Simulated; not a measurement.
## Two runs on LiF

System: LiF (Fm-3m, 2 atoms in the cell).
Method of run 1: DFT PBE, scalar-relativistic, plane waves, PAW, no spin polarisation.

The structure was made by a generator, so it may or may not be a known phase. Text and figures count atoms from 1; the logs count them from 0 in places.

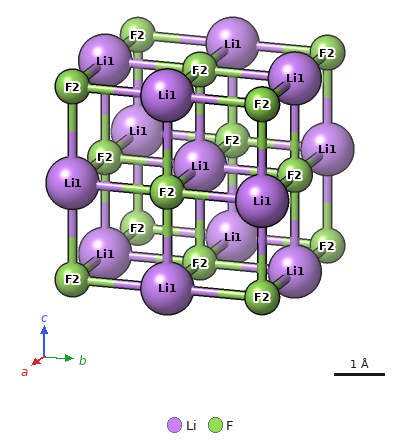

Fig. 1: The structure (ball-and-stick view of the cell 4 times as large as that of the calculation, set on its symmetry axes, seen slightly off an axis; atoms are numbered from 1 in the order of the input). Near neighbours in the crystal (not all of them lie inside the picture): Li has 6 F at 2.03 Å; F has 6 Li at 2.03 Å.

## Input file, run 1
```yaml
crystal:
  lattice:
    - [0.0, 2.0343001485, 2.0343001485]
    - [2.0343001485, 0.0, 2.0343001485]
    - [2.0343001485, 2.0343001485, 0.0]
  atoms:
    - { symbol: Li, position: [0.5, 0.5, 0.5] }
    - { symbol: F, position: [0.0, 0.0, 0.0] }
basis:
  ecutwfc: 420
kpoints:
  mp_grid: { grid: [10, 10, 10] }
  band_path:
    path:
      - [[0.0, 0.0, 0.0], [0.5, 0.0, 0.5], [0.625, 0.25, 0.625]]
      - [[0.375, 0.375, 0.75], [0.0, 0.0, 0.0], [0.5, 0.5, 0.5], [0.5, 0.25, 0.75], [0.5, 0.0, 0.5]]
    npoints: 14
hamiltonian:
  xc: pbe
scf:
  occupations: { method: gaussian, width: 0.02 }
  n_extra_bands: 6
output:
  forces: true
  stress: true
  eigenvalues: true
  populations: true
  dos: { projected: true, de: 0.02, nscf_kmesh: { grid: [15, 15, 15] } }
  bader: true
  write_density: true
  write_potential: true
  elf: true
  volumetric_format: npy
```

Launched with:
```bash
dft run input.yaml --threads 4 --pin off --max-ram 8192MiB --backend cpu --events-out ev --progress --plain --runs-dir out
```

Hardware: 4 threads of Arm Neoverse V1, 24 GiB of memory available, shared host.

## Output, shortened to warnings, some set-up lines, iterations and results (run 1)
```
Basis set: ecut = 420 eV, 331 PW (Γ), exchange–correlation on 40×40×40 points (8 copies of the dense FFT grid, shifted against one another)
Symmetry: 48 space group operations
k-points: 47 of 1000
Initial density: superposition of atomic densities (neutral atoms: chi_scale 0, normalization atom), corrected by the library's trained network
[...]
SCF iter   1: F=—  HF=-1016.170930 eV  |F-HF|=—  |Δ(HF+E_count)|=         —  Δρ=1.23e-3  dr2=1.50e-4  ethr=1.77e-3  ⟨swp⟩=5.8  Hψ=2962  notcnv=0
SCF iter   2: F=—  HF=-1016.170825 eV  |F-HF|=—  |Δ(HF+E_count)|=   1.05e-4  Δρ=1.81e-3  dr2=3.35e-4  ethr=1.50e-6  ⟨swp⟩=2.0  Hψ=1212  notcnv=0  defer=57
SCF iter   3: F=—  HF=-1016.170752 eV  |F-HF|=—  |Δ(HF+E_count)|=   7.32e-5  Δρ=7.76e-4  dr2=6.36e-5  ethr=1.50e-6  ⟨swp⟩=2.4  Hψ=612  notcnv=0  defer=57
SCF iter   4: F=—  HF=-1016.170830 eV  |F-HF|=—  |Δ(HF+E_count)|=   7.80e-5  Δρ=2.29e-4  dr2=5.38e-6  ethr=6.36e-7  ⟨swp⟩=2.2  Hψ=612  notcnv=0  defer=57
SCF iter   5: F=—  HF=-1016.170829 eV  |F-HF|=—  |Δ(HF+E_count)|=   6.24e-7  Δρ=1.16e-4  dr2=1.50e-6  ethr=5.38e-8  ⟨swp⟩=1.0  Hψ=444  notcnv=0  defer=57
SCF iter   6: F=—  HF=-1016.170829 eV  |F-HF|=—  |Δ(HF+E_count)|=   3.42e-7  Δρ=5.46e-5  dr2=3.39e-7  ethr=1.50e-8  ⟨swp⟩=1.0  Hψ=444  notcnv=0  defer=57
SCF iter   7: F=-1016.170829 eV  HF=-1016.170829 eV  |F-HF|=3.35e-8  |Δ(HF+E_count)|=   9.24e-8  Δρ=1.83e-5  dr2=3.85e-8  ethr=1.00e-9  ⟨swp⟩=7.1  Hψ=2647  notcnv=0
SCF 1 converged in 7 iterations: F = -1016.170829 eV  dr2 = 3.85e-8
NSCF: frozen V_eff on 86 k-points
NSCF: frozen V_eff on 120 k-points
SCF converged after 7 iterations
Free energy (F): -1016.170829 eV
Harris-Foulkes:  -1016.170829 eV  (|F-HF|=3.35e-8)
Internal energy: -1016.170829 eV  (E = F + TS)
E sigma→0 (E₀):  -1016.170829 eV
Fermi energy:    5.173196 eV
--- Per-component energies (eV) ---
  E_band       = -119.841099
  E_kinetic    = 230.222242
  E_local      = -649.612482  (includes V_loc(G=0)·N_el)
  E_nonlocal   = 40.322870
  E_hartree    = 227.951866
  E_xc         = -91.734272
  E_vxc        = -117.660390  (∫ρ·V_xc dr)
  E_paw        = -221.753167  (= ΣΔE_a)
  E_vpaw       = -79.013902  (= ΣTr[D̂ρ^β])
  E_aug_tail   = 0.002239  (compensation charges beyond the density's cutoff)
  E_ewald      = -551.570125
  E_smearing   = -0.000000  (= −TS)
  E_closure    = 0.000000  (closes the sum)
  Σ components = -1016.170829   (vs F -1016.170829, Δ=0.00e0)
--- Forces (eV/Å), atoms counted from 1 ---
  atom   1  Li     0.00000000     0.00000000     0.00000000
  atom   2  F     -0.00000000     0.00000000    -0.00000000
  max |Σ_I F_I| component: 2.86e-30 eV/Å
--- Stress (GPa, compression-positive) ---
       -0.030477       0.000000       0.000000
       -0.000000      -0.030477       0.000000
       -0.000000      -0.000000      -0.030477
  P = ⅓ Tr σ = -0.0305 GPa (-0.305 kbar)
--- Löwdin populations: 2 sites ---
  site symbol       q [e]
     0     Li      2.2184
     1      F      7.7250
  spilling = 0.005662 (of n_electrons = 10.000000)
--- Bader charges: 2 sites ---
  site symbol  charge [e]  shift [e]
     0     Li      0.9045     0.0008
     1      F     -0.9045     0.0008
  estimated error of the sums over rays = 5.0e-5 e
```

The input of run 2 differs as follows (lines with − go, lines with + come):
```diff
-  xc: pbe
+  xc: lda
```

Predict how the results change.

The total energies belong to different methods, so their difference says nothing on which is more stable or more accurate. The gap on the mesh goes from 8.83 to 8.58 eV. The pressure goes from −0.03 to −8.09 GPa. The functional changes from PBE to LDA. Along LDA, PBEsol, PBE and RPBE the binding weakens and the preferred volume grows, so the same cell is under more pressure with the later ones. The SCF takes 6 iterations against 7.

## Output, shortened to warnings, some set-up lines, iterations and results (run 2)
```
Basis set: ecut = 420 eV, 331 PW (Γ)
Symmetry: 48 space group operations
k-points: 47 of 1000
Initial density: superposition of atomic densities (neutral atoms: chi_scale 0, normalization atom), corrected by the library's trained network
[...]
SCF iter   1: F=—  HF=-998.664338 eV  |F-HF|=—  |Δ(HF+E_count)|=         —  Δρ=2.04e-2  dr2=4.84e-2  ethr=1.77e-3  ⟨swp⟩=5.1  Hψ=2937  notcnv=0  defer=2
SCF iter   2: F=—  HF=-998.646725 eV  |F-HF|=—  |Δ(HF+E_count)|=   1.76e-2  Δρ=9.53e-3  dr2=6.13e-3  ethr=4.84e-4  ⟨swp⟩=3.0  Hψ=1281  notcnv=0  defer=72
SCF iter   3: F=—  HF=-998.644051 eV  |F-HF|=—  |Δ(HF+E_count)|=   2.67e-3  Δρ=1.99e-3  dr2=3.73e-4  ethr=6.13e-5  ⟨swp⟩=2.7  Hψ=825  notcnv=0  defer=73
SCF iter   4: F=—  HF=-998.643682 eV  |F-HF|=—  |Δ(HF+E_count)|=   3.69e-4  Δρ=3.58e-4  dr2=6.89e-6  ethr=3.73e-6  ⟨swp⟩=2.0  Hψ=826  notcnv=0  defer=73
SCF iter   5: F=—  HF=-998.643672 eV  |F-HF|=—  |Δ(HF+E_count)|=   9.74e-6  Δρ=5.10e-5  dr2=3.63e-7  ethr=6.89e-8  ⟨swp⟩=3.0  Hψ=679  notcnv=0  defer=73
SCF iter   6: F=-998.643672 eV  HF=-998.643672 eV  |F-HF|=3.63e-10  |Δ(HF+E_count)|=   1.37e-7  Δρ=2.12e-6  dr2=5.35e-10  ethr=1.00e-9  ⟨swp⟩=9.9  Hψ=2916  notcnv=0
SCF 1 converged in 6 iterations: F = -998.643672 eV  dr2 = 5.35e-10
NSCF: frozen V_eff on 86 k-points
NSCF: frozen V_eff on 120 k-points
SCF converged after 6 iterations
Free energy (F): -998.643672 eV
Harris-Foulkes:  -998.643672 eV  (|F-HF|=3.63e-10)
Internal energy: -998.643672 eV  (E = F + TS)
E sigma→0 (E₀):  -998.643672 eV
Fermi energy:    4.633096 eV
--- Per-component energies (eV) ---
  E_band       = -120.991798
  E_kinetic    = 228.130815
  E_local      = -647.701423  (includes V_loc(G=0)·N_el)
  E_nonlocal   = 42.810666
  E_hartree    = 225.159843
  E_xc         = -89.446998
  E_vxc        = -115.906851  (∫ρ·V_xc dr)
  E_paw        = -206.141903  (= ΣΔE_a)
  E_vpaw       = -78.647502  (= ΣTr[D̂ρ^β])
  E_aug_tail   = 0.002202  (compensation charges beyond the density's cutoff)
  E_ewald      = -551.570125
  E_core_change = 0.113252  (= ΣΔE_core)
  E_smearing   = -0.000000  (= −TS)
  E_closure    = 0.000000  (closes the sum)
  Σ components = -998.643672   (vs F -998.643672, Δ=0.00e0)
--- Forces (eV/Å), atoms counted from 1 ---
  atom   1  Li     0.00000000    -0.00000000    -0.00000000
  atom   2  F     -0.00000000     0.00000000     0.00000000
  max |Σ_I F_I| component: 5.59e-30 eV/Å
--- Stress (GPa, compression-positive) ---
       -8.086541      -0.000000      -0.000000
        0.000000      -8.086541       0.000000
       -0.000000       0.000000      -8.086541
  P = ⅓ Tr σ = -8.0865 GPa (-80.865 kbar)
--- Löwdin populations: 2 sites ---
  site symbol       q [e]
     0     Li      2.2291
     1      F      7.7069
  spilling = 0.006402 (of n_electrons = 10.000000)
--- Bader charges: 2 sites ---
  site symbol  charge [e]  shift [e]
     0     Li      0.8967     0.0010
     1      F     -0.8967     0.0010
  estimated error of the sums over rays = 5.2e-5 e
```

## The two runs side by side

| quantity | run 1 | run 2 |
| --- | --- | --- |
| outcome | converged | converged |
| free energy per atom (eV) | −508.0854 | −499.3218 |
| gap on the mesh (eV) | 8.83 | 8.58 |
| pressure (GPa) | −0.03 | −8.09 |
| largest force (eV/Å) | 0.000 | 0.000 |
| SCF iterations | 7 | 6 |
| irreducible k-points | 47 | 47 |
| plane waves at Γ | 331 | 331 |
| wall time (shared host) | 2.5 s | 2.5 s |

For run 2: The cell is under a tension of 8.1 GPa at this level, so it is not at its volume of zero pressure.
